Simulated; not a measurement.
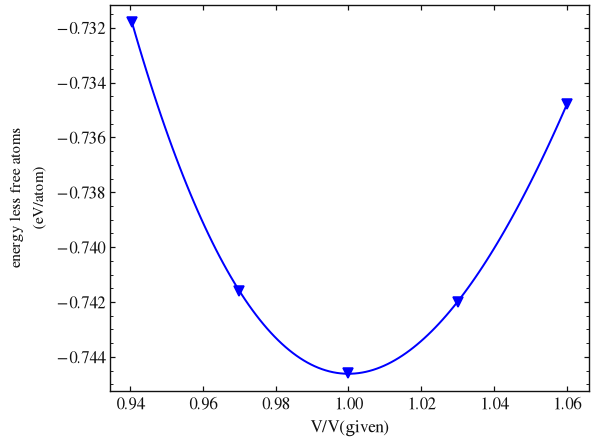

Plotted: energy less free atoms against V/V(given) for Cd, space group Fm-3m (No. 225).

Structure:
```yaml
crystal:
  lattice:
    - [0.00000, 2.24952, 2.24952]
    - [2.24952, 0.00000, 2.24952]
    - [2.24952, 2.24952, 0.00000]
  atoms:
    - { symbol: Cd, position: [0.00000, 0.00000, 0.00000] }
```

Computed with an electronic-structure code: periodic Kohn-Sham DFT of a crystal at fixed atoms, scaled to the stated factor times the given cell; pressure positive in compression, energy less spherical unpolarised free atoms. Level: PBE.

- method: all-electron LAPW
- relativity: scalar
- k mesh: 14×14×14
- occupations: Fermi–Dirac
- smearing width: 0.03 eV
- basis error target: 1 (meV/atom)
- nucleus: Gaussian

V(given) is 22.77 Å³/atom.

From this curve and the settings, what does the calculation give for the pressure at the same points?

The pressure falls from 3.248 GPa at V/V(given) 0.941 to −2.142 GPa at 1.060, and changes sign near 1.000.

| V/V(given) | pressure (GPa) |
| --- | --- |
| 0.941 | 3.248 |
| 0.970 | 1.479 |
| 1.000 | 0.008 |
| 1.030 | −1.186 |
| 1.060 | −2.142 |

Run times: 5 timed runs behind this needed 4.5 to 6 s of wall time each (median 4.8 s), on one thread (processor not recorded). The program was a development build.
